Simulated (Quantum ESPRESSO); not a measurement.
## Single-point calculation of AlRu (part 2 of 2)

Continued. System: AlRu (P4/mmm, 2 atoms in the cell). Method: Kohn-Sham DFT of a periodic cell, PBE, SSSP 1.3 efficiency PBE, no spin polarisation (Quantum ESPRESSO 7.5); cutoff 816.34 eV, 9×9×7 k-mesh, fermi-dirac of 0.05 eV. The structure was made by swapping elements on the sites of another compound; it need not be a known phase.

Geometry of the input (Å; fractional positions):
```
2.8507  0.0000  0.0000
0.0000  2.8507  0.0000
0.0000  0.0000  3.8660
Al 0.5000  0.5000  0.5000
Ru 0.0000  0.0000  0.0000
```

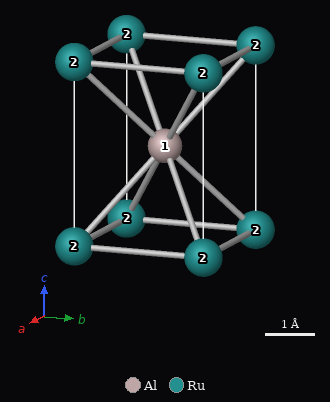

Figure 1. The structure (ball-and-stick view of the cell of the calculation, seen slightly off an axis; atoms are numbered from 1 in the order of the input). An atom can appear more than once, as a periodic image.

Log, continued
```
   -58.3843 -28.3551 -28.3195 -28.2144   6.2035   9.9117  11.1934  11.7737
    13.5054  13.8571  14.2356  18.4041  22.8957  24.0092  24.0599  26.2194

          k = 0.0000 0.2222 0.3160 (  1677 PWs)   bands (ev):

   -58.3841 -28.3547 -28.3234 -28.2142   6.8539   9.1721  11.2441  12.1519
    13.1706  13.3953  13.8707  19.1878  22.2103  24.2792  24.9389  27.5906

          k = 0.0000 0.3333 0.0000 (  1655 PWs)   bands (ev):

   -58.3752 -28.4601 -28.3013 -28.2058   6.5793  10.8000  10.9331  11.1268
    13.3087  13.8412  16.1792  18.0809  20.1323  24.1873  24.5214  24.9793

          k = 0.0000 0.3333 0.1053 (  1659 PWs)   bands (ev):

   -58.3751 -28.4599 -28.3034 -28.2057   6.7327  10.3847  11.1533  11.3807
    13.3180  13.7797  16.0562  17.0416  21.2262  23.6107  24.4220  26.0344

          k = 0.0000 0.3333 0.2107 (  1662 PWs)   bands (ev):

   -58.3750 -28.4593 -28.3079 -28.2055   7.1072  10.0577  11.3018  11.7487
    13.3399  13.6465  14.6537  17.1533  21.0030  24.3249  24.9364  27.1288

          k = 0.0000 0.3333 0.3160 (  1660 PWs)   bands (ev):

   -58.3749 -28.4589 -28.3116 -28.2053   7.4386   9.9597  11.5276  11.9124
    13.3595  13.4151  13.5425  17.7558  20.0175  25.1811  25.3050  28.8475

          k = 0.0000 0.4444 0.0000 (  1646 PWs)   bands (ev):

   -58.3691 -28.5276 -28.2940 -28.2000   7.9999   9.6856  10.5447  11.2143
    13.0045  13.9184  16.3807  19.3930  19.7475  22.7647  25.2102  25.7103

          k = 0.0000 0.4444 0.1053 (  1667 PWs)   bands (ev):

   -58.3690 -28.5273 -28.2960 -28.1999   8.0778   9.4501  11.0655  11.2334
    13.0147  13.8610  16.0427  18.2602  19.8631  23.2317  25.8259  26.3987

          k = 0.0000 0.4444 0.2107 (  1665 PWs)   bands (ev):

   -58.3689 -28.5267 -28.3004 -28.1996   8.0543   9.6552  11.2584  11.8828
    13.0380  13.7366  14.8647  17.4562  19.0596  24.6966  25.7865  28.2323

          k = 0.0000 0.4444 0.3160 (  1660 PWs)   bands (ev):

   -58.3688 -28.5261 -28.3039 -28.1994   7.9145  10.3983  11.1984  12.4682
    13.0571  13.6075  13.6410  17.0910  18.4932  25.6006  26.2308  29.0235

          k = 0.1111 0.1111 0.0000 (  1665 PWs)   bands (ev):

   -58.3894 -28.3184 -28.2606 -28.2582   4.9942  10.6292  10.7552  12.4317
    13.3076  14.0962  15.9909  19.4313  20.2125  20.9003  26.1177  29.2171

          k = 0.1111 0.1111 0.1053 (  1679 PWs)   bands (ev):

   -58.3894 -28.3206 -28.2605 -28.2581   5.2068  10.4324  10.7889  12.3645
    13.1860  14.1023  15.2927  19.6811  20.9130  21.5742  25.7058  28.2557

          k = 0.1111 0.1111 0.2107 (  1673 PWs)   bands (ev):

   -58.3892 -28.3257 -28.2602 -28.2579   5.8041   9.7185  10.8705  12.4090
    12.9290  14.0778  14.2816  20.2256  21.6706  23.5937  25.2060  26.5755

          k = 0.1111 0.1111 0.3160 (  1668 PWs)   bands (ev):

   -58.3891 -28.3298 -28.2599 -28.2577   6.5749   8.7589  10.9436  12.7107
    12.7327  13.4495  14.1524  20.6322  22.4120  24.8643  25.2257  25.8066

          k = 0.1111 0.2222 0.0000 (  1661 PWs)   bands (ev):

   -58.3813 -28.3521 -28.3087 -28.2512   5.6930  10.9120  11.1566  11.6971
    13.2649  13.5704  17.2506  17.4581  20.3837  21.1043  26.7899  27.0510

          k = 0.1111 0.2222 0.1053 (  1666 PWs)   bands (ev):

   -58.3812 -28.3519 -28.3108 -28.2511   5.8838  10.7239  11.2012  11.7046
    13.1398  13.5808  16.2376  17.7808  21.2302  21.7717  25.3646  27.7156

          k = 0.1111 0.2222 0.2107 (  1677 PWs)   bands (ev):

   -58.3811 -28.3515 -28.3156 -28.2508   6.4033  10.1221  11.3027  11.8761
    12.9020  13.6009  14.7953  18.5521  21.7044  23.7890  24.1015  27.0674

          k = 0.1111 0.2222 0.3160 (  1671 PWs)   bands (ev):

   -58.3810 -28.3512 -28.3195 -28.2506   7.0089   9.4216  11.3986  12.0787
    12.9092  13.5771  13.7606  19.3231  22.1095  22.6558  25.9595  26.7208

          k = 0.1111 0.3333 0.0000 (  1661 PWs)   bands (ev):

   -58.3720 -28.4562 -28.2976 -28.2419   6.7922  10.9738  11.0174  11.2230
    13.1754  13.3909  16.2351  18.6410  20.4001  21.9938  24.4770  26.6225

          k = 0.1111 0.3333 0.1053 (  1659 PWs)   bands (ev):

   -58.3719 -28.4559 -28.2996 -28.2418   6.9374  10.5820  11.2114  11.4487
    13.2090  13.3113  16.3025  17.3748  21.5968  22.3322  23.5135  27.6058

          k = 0.1111 0.3333 0.2107 (  1667 PWs)   bands (ev):

   -58.3718 -28.4554 -28.3041 -28.2415   7.2885  10.2798  11.3501  11.7165
    13.0978  13.3528  15.2366  17.2186  21.3589  22.4328  24.7598  27.8768

          k = 0.1111 0.3333 0.3160 (  1666 PWs)   bands (ev):

   -58.3717 -28.4549 -28.3077 -28.2413   7.5949  10.1957  11.4321  11.8520
    13.1555  13.4286  13.9509  17.8272  20.3018  22.6235  26.9639  27.6519

          k = 0.1111 0.4444 0.0000 (  1664 PWs)   bands (ev):

   -58.3659 -28.5234 -28.2903 -28.2358   8.1949   9.7734  10.6427  11.4616
    12.8593  13.4916  16.3502  20.0147  20.1885  22.6245  23.3782  25.3263

          k = 0.1111 0.4444 0.1053 (  1664 PWs)   bands (ev):

   -58.3658 -28.5231 -28.2923 -28.2357   8.2530   9.6248  10.9682  11.4929
    13.0053  13.4103  16.1546  18.6430  20.3177  22.6759  23.9578  25.8361

          k = 0.1111 0.4444 0.2107 (  1658 PWs)   bands (ev):

   -58.3657 -28.5225 -28.2966 -28.2354   8.2114   9.8662  11.3361  11.5782
    13.2496  13.4422  15.3093  17.5689  19.2918  22.9853  25.3889  26.7248

          k = 0.1111 0.4444 0.3160 (  1662 PWs)   bands (ev):

   -58.3656 -28.5220 -28.3001 -28.2352   8.0787  10.5998  11.2275  11.7135
    13.3176  13.9022  14.1269  17.1051  18.5874  23.1701  26.2807  28.0299

          k = 0.2222 0.2222 0.0000 (  1663 PWs)   bands (ev):

   -58.3732 -28.3458 -28.3402 -28.2990   6.3584  11.1776  11.5394  11.6333
    12.6431  13.1321  17.2944  18.4373  19.2556  20.8900  26.1040  27.5669

          k = 0.2222 0.2222 0.1053 (  1665 PWs)   bands (ev):

   -58.3731 -28.3456 -28.3400 -28.3011   6.5259  11.0119  11.5507  11.7354
    12.4823  13.1478  17.1892  17.6779  19.5400  22.1561  25.4449  26.5787

          k = 0.2222 0.2222 0.2107 (  1668 PWs)   bands (ev):

   -58.3730 -28.3451 -28.3397 -28.3057   6.9672  10.5112  11.5786  12.1604
    12.1709  13.1827  15.5210  18.6010  19.8264  23.9207  24.7634  24.8572

          k = 0.2222 0.2222 0.3160 (  1665 PWs)   bands (ev):

   -58.3729 -28.3447 -28.3395 -28.3094   7.4389   9.9895  11.6068  11.9515
    12.8906  13.2259  14.1044  19.5380  20.0169  23.4506  23.5775  26.6053

          k = 0.2222 0.3333 0.0000 (  1658 PWs)   bands (ev):

   -58.3639 -28.4461 -28.3325 -28.2881   7.3876  10.9283  11.2325  11.8689
    12.5580  13.0496  16.2978  19.7338  19.7607  21.0782  24.3083  25.3547

          k = 0.2222 0.3333 0.1053 (  1661 PWs)   bands (ev):

   -58.3639 -28.4459 -28.3324 -28.2900   7.5078  10.9391  11.0523  12.0064
    12.4618  13.1925  16.5611  18.1945  19.9477  22.3387  23.4614  25.6882

          k = 0.2222 0.3333 0.2107 (  1656 PWs)   bands (ev):

   -58.3637 -28.4454 -28.3320 -28.2944   7.7913  10.6160  11.1198  12.2770
    12.3970  13.4366  16.1781  17.3836  19.9620  22.1722  23.7550  25.6346

          k = 0.2222 0.3333 0.3160 (  1662 PWs)   bands (ev):

   -58.3636 -28.4450 -28.3318 -28.2979   8.0319  10.4336  11.0616  12.2895
    13.1038  13.6024  14.5499  17.9831  20.1508  21.0729  24.5105  25.0418

          k = 0.2222 0.4444 0.0000 (  1658 PWs)   bands (ev):

   -58.3579 -28.5126 -28.3258 -28.2809   8.6525  10.0007  10.9073  12.1379
    12.6568  12.7351  16.2137  21.0142  21.0676  21.2669  22.5984  23.2124

          k = 0.2222 0.4444 0.1053 (  1668 PWs)   bands (ev):

   -58.3578 -28.5124 -28.3256 -28.2828   8.6738  10.0706  10.7525  12.2316
    12.5812  13.1609  16.2160  19.4383  20.8690  21.4048  22.2807  24.2355

          k = 0.2222 0.4444 0.2107 (  1660 PWs)   bands (ev):

   -58.3577 -28.5118 -28.3253 -28.2870   8.6340  10.2968  10.6578  12.2989
    12.6512  14.0422  15.9333  17.8469  19.6431  20.9880  22.9496  25.6104

          k = 0.2222 0.4444 0.3160 (  1658 PWs)   bands (ev):

   -58.3576 -28.5114 -28.3251 -28.2904   8.5408  10.5484  10.6620  12.2412
    13.3005  14.6249  15.0785  17.0677  18.8051  20.8333  23.5278  25.7220

          k = 0.3333 0.3333 0.0000 (  1660 PWs)   bands (ev):

   -58.3547 -28.4366 -28.4324 -28.2773   8.2256  10.6828  11.3992  11.9598
    12.5360  13.2151  16.0321  18.9102  20.5798  21.4517  23.5448  24.0861

          k = 0.3333 0.3333 0.1053 (  1659 PWs)   bands (ev):

   -58.3547 -28.4364 -28.4322 -28.2792   8.3074  10.6015  11.4812  11.5634
    12.9331  13.3853  16.3926  18.5959  19.3885  21.6784  23.4902  25.1223

          k = 0.3333 0.3333 0.2107 (  1664 PWs)   bands (ev):

   -58.3546 -28.4360 -28.4319 -28.2834   8.4921  10.3686  10.9345  12.2276
    13.2829  13.7114  17.1918  17.3982  18.1978  22.0596  23.0351  23.3587

          k = 0.3333 0.3333 0.3160 (  1665 PWs)   bands (ev):

   -58.3545 -28.4356 -28.4316 -28.2868   8.6411  10.1901  10.6306  13.2961
    13.4286  14.0363  15.3023  17.6964  18.7272  21.2276  22.5931  23.1323

          k = 0.3333 0.4444 0.0000 (  1653 PWs)   bands (ev):

   -58.3487 -28.5004 -28.4270 -28.2702   8.9556  10.5232  11.2434  11.9300
    12.7730  13.1268  15.9077  19.4863  20.7742  20.8427  23.0824  24.0555

          k = 0.3333 0.4444 0.1053 (  1660 PWs)   bands (ev):

   -58.3487 -28.5002 -28.4268 -28.2721   9.0110  10.4685  10.8888  11.9186
    13.2472  13.5319  16.0610  18.8357  20.2461  20.9433  22.3430  23.6951

          k = 0.3333 0.4444 0.2107 (  1659 PWs)   bands (ev):

   -58.3486 -28.4997 -28.4264 -28.2762   9.1230  10.1623  10.4992  12.4769
    13.5817  14.5958  16.3807  17.7389  18.8498  20.9100  21.1963  23.7415

          k = 0.3333 0.4444 0.3160 (  1661 PWs)   bands (ev):

   -58.3485 -28.4993 -28.4261 -28.2794   9.1786   9.9562  10.2857  13.4672
    13.8096  15.2746  16.1807  16.7323  18.5711  19.7433  21.2104  23.6911

          k = 0.4444 0.4444 0.0000 (  1658 PWs)   bands (ev):

   -58.3428 -28.4927 -28.4920 -28.2632   8.9631  11.3276  11.4700  11.5480
    13.1288  13.2758  15.7559  18.7210  19.8513  20.3771  24.1417  24.9378

          k = 0.4444 0.4444 0.1053 (  1655 PWs)   bands (ev):

   -58.3427 -28.4925 -28.4918 -28.2650   9.0486  10.8079  11.0409  11.8724
    13.8595  13.8955  15.8300  17.8864  19.5241  20.9988  22.8780  23.6577

          k = 0.4444 0.4444 0.2107 (  1668 PWs)   bands (ev):

   -58.3426 -28.4921 -28.4915 -28.2690   9.2648  10.2078  10.4069  12.6658
    14.8903  15.0707  16.3128  16.7573  18.5215  20.6669  21.6381  22.3205

          k = 0.4444 0.4444 0.3160 (  1677 PWs)   bands (ev):

   -58.3425 -28.4918 -28.4911 -28.2723   9.5017   9.8213  10.0585  13.6416
    15.2443  15.7810  16.2939  17.3366  17.7224  19.6191  19.6707  22.5729

     the Fermi energy is    13.6448 ev

!    total energy              =    -228.08374212 Ry
     estimated scf accuracy    <          3.3E-11 Ry
     smearing contrib. (-TS)   =      -0.00172662 Ry
     internal energy E=F+TS    =    -228.08201550 Ry

     The total energy is F=E-TS. E is the sum of the following terms:
     one-electron contribution =     -85.44863678 Ry
     hartree contribution      =      50.74678769 Ry
     xc contribution           =     -22.37265942 Ry
     ewald contribution        =    -136.33849229 Ry
     one-center paw contrib.   =     -34.66901470 Ry

     convergence has been achieved in  10 iterations

     Forces acting on atoms (cartesian axes, Ry/au):

     atom    1 type  1   force =     0.00000000    0.00000000    0.00000000
     atom    2 type  2   force =     0.00000000    0.00000000    0.00000000

     Total force =     0.000000     Total SCF correction =     0.000000

     Computing stress (Cartesian axis) and pressure

          total   stress  (Ry/bohr**3)                   (kbar)     P=     -172.33
  -0.00089042   0.00000000   0.00000000         -130.99        0.00        0.00
   0.00000000  -0.00089042   0.00000000            0.00     -130.99        0.00
   0.00000000   0.00000000  -0.00173348            0.00        0.00     -255.00

=------------------------------------------------------------------------------=
   JOB DONE.
=------------------------------------------------------------------------------=
```

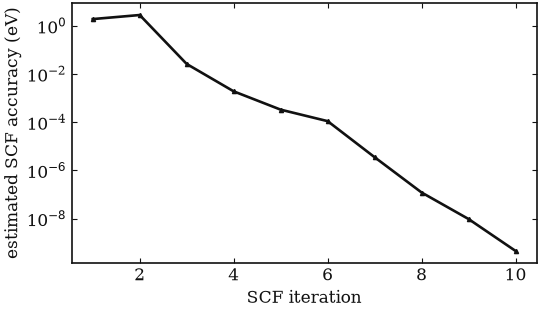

Figure 2. Convergence of the self-consistent field: estimated SCF accuracy against the iteration. The field takes 10 iterations in all.

Results in brief

| quantity | value |
| --- | --- |
| outcome | converged |
| space group (tolerance 0.01 Å) | P4/mmm (123) |
| electrons treated | 19 |
| free energy | −3103.2374 eV |
| Fermi energy | 13.645 eV |
| gap on the k-point mesh | none (metallic) |
| pressure | −17.23 GPa |
| largest force (length of the vector) | under 0.001 eV/Å |
| wall time | 23 s |
| peak memory | 0.17 GiB |

Hardware: one thread of Intel Xeon Platinum 8375C (Ice Lake). The host was shared with other jobs.
